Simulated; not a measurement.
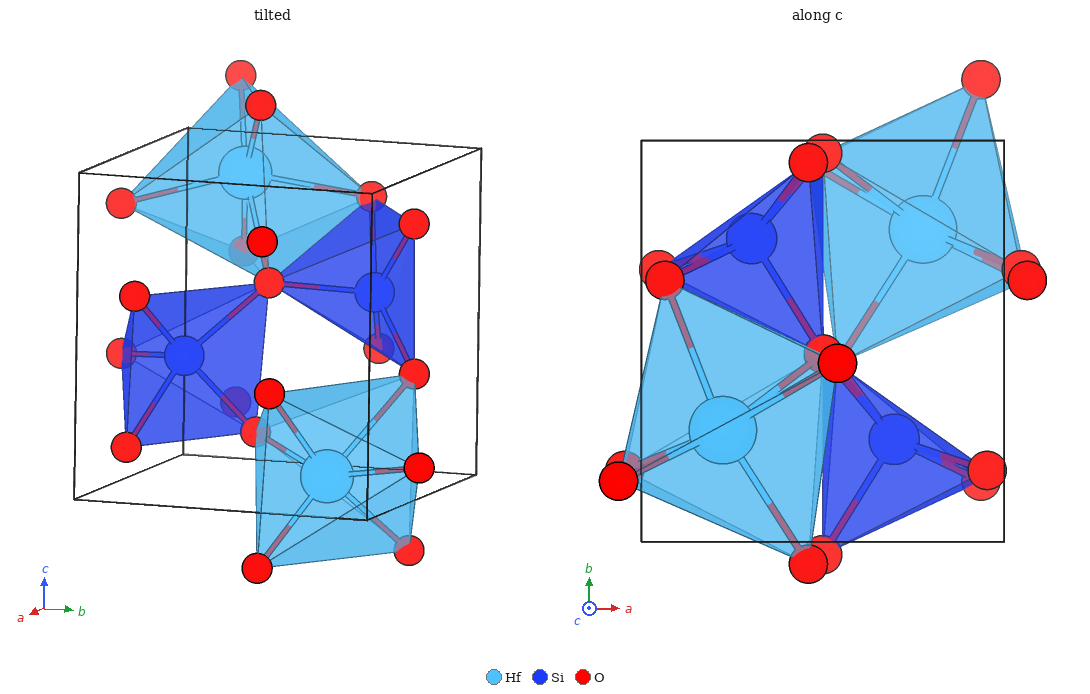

Figure: polyhedral view slightly off an axis and along the c axis. The conventional unit cell is outlined; an atom on or near a face, edge or corner is repeated at each equivalent position. Some neighbours outside the box are added.

HfSiO4, space group P2_1 (No. 4), a = 4.601 Å, b = 5.092 Å, c = 5.295 Å, α = 90.00°, β = 92.35°, γ = 90.00°. The initial geometry was a structure type filled with these elements by a generator (whether the compound takes this form wasn't checked). Earlier steps of the study, as a rule a relaxation of our own, may have changed the cell and positions, so they can lie some per cent off the listed ones. It went into a calculation with the program.

This one geometry was computed with an electronic-structure code (DFT, plane waves, PAW) at five levels of theory: PBE with spin-orbit coupling, r2SCAN, HSE06, PBE0 and PBE. It was relaxed beforehand with r2SCAN.

> Which level gives the highest pressure at this volume, and what does that say about its equilibrium volume?

Highest: PBE with spin-orbit coupling (6.4 GPa) and PBE (6.6 GPa), which points to the largest equilibrium volume. Lowest, with the smallest volume: r2SCAN (0.0 GPa), HSE06 (-0.4 GPa) and PBE0 (-0.4 GPa). Levels within 0.5 GPa of each other can't be told apart.

> How does the band gap change with the level of theory?

PBE with spin-orbit coupling: a gap of 3.60 eV, indirect; PBE: a gap of 3.64 eV, indirect; r2SCAN: a gap of 4.17 eV, indirect; HSE06: a gap of 5.30 eV, indirect; PBE0: a gap of 6.07 eV, indirect.

> Collect the results in a table.

| level | cutoff (eV) | k-mesh of the run's cell | gap (eV) | pressure (GPa) |
| --- | --- | --- | --- | --- |
| PBE with spin-orbit coupling | 420 | 6×6×6 | 3.60 | 6.4 |
| r2SCAN | 500 | 6×6×6 | 4.17 | 0.0 |
| HSE06 | 420 | 4×4×4 | 5.30 | -0.4 |
| PBE0 | 420 | 4×4×4 | 6.07 | -0.4 |
| PBE | 420 | 6×6×6 | 3.64 | 6.6 |

Gaps are taken on the k-mesh, the band path or extra points of each run.

Timing: 5 timed runs behind this (inputs of 12 atoms) needed 6.9 s to 2.4 min of wall time each (median 26 s), on one NVIDIA H100 GPU, with 2 threads of AMD EPYC 7R13 (Zen 3). For example: r2SCAN single point, 6.9 s; PBE band structure, 16 s; HSE06 single point, 87 s; PBE0 single point, 2.4 min. Each time covers all that its run computed. The hosts were shared with other jobs. The program was a development build.
